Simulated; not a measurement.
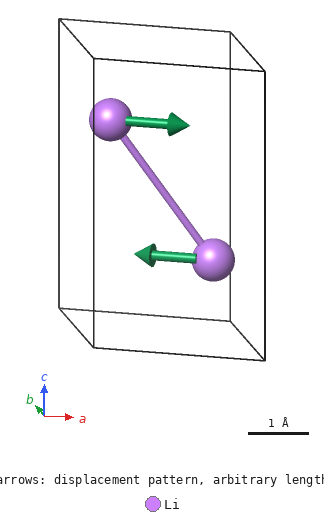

The lowest optical mode of crystalline Li (a generated structure), space group P6₃/mmc (No. 194), at the zone centre. The green arrows give the relative displacements of the atoms. A ball-and-stick model of the conventional cell, seen slightly off an axis. Lengths and directions refer to the drawn axes.

Computed with DFT PBE, scalar-relativistic, plane waves, PAW.

The input:
```yaml
crystal:
  lattice:
    - [1.5288490715, -2.6481542687, 0.0]
    - [1.5288490715, 2.6481542687, 0.0]
    - [0.0, 0.0, 5.0111862077]
  atoms:
    - { symbol: Li, position: [0.8333261173, 0.1666738827, 0.75] }
    - { symbol: Li, position: [0.1666738827, 0.8333261173, 0.25] }
basis:
  ecutwfc: 420
kpoints:
  mp_grid: { grid: [20, 20, 12] }
hamiltonian:
  xc: pbe
scf:
  occupations: { method: fermi_dirac, width: 0.15 }
output:
  eigenvalues: true
phonons:
  method: dfpt
  eigenvectors: true
```

Run as
```bash
dft run input.yaml --threads 1 --pin off --max-ram 2560MiB --backend cpu --events-out ev --progress --plain --runs-dir out
```

The frequencies depend somewhat on the k-mesh and the smearing.

Is the structure stable against all modes at this point?

Answer. Yes: this softest mode has a real frequency, and so have all others here. That speaks for this wave vector alone: the rest of the zone isn't judged here. This is the E₂g mode (doubly degenerate; one member of the set is drawn) at 124 cm⁻¹, the lowest optical level, Raman-active by symmetry. All motion is along a; atoms of one kind move against one another, with no net shift of their sublattice.

Time and hardware: the PBE phonon run behind this needed 39 s of wall time on one thread of Intel Xeon 6975P-C (Granite Rapids), with a peak memory of 0.88 GiB. The host was shared with other jobs. The program was a development build.
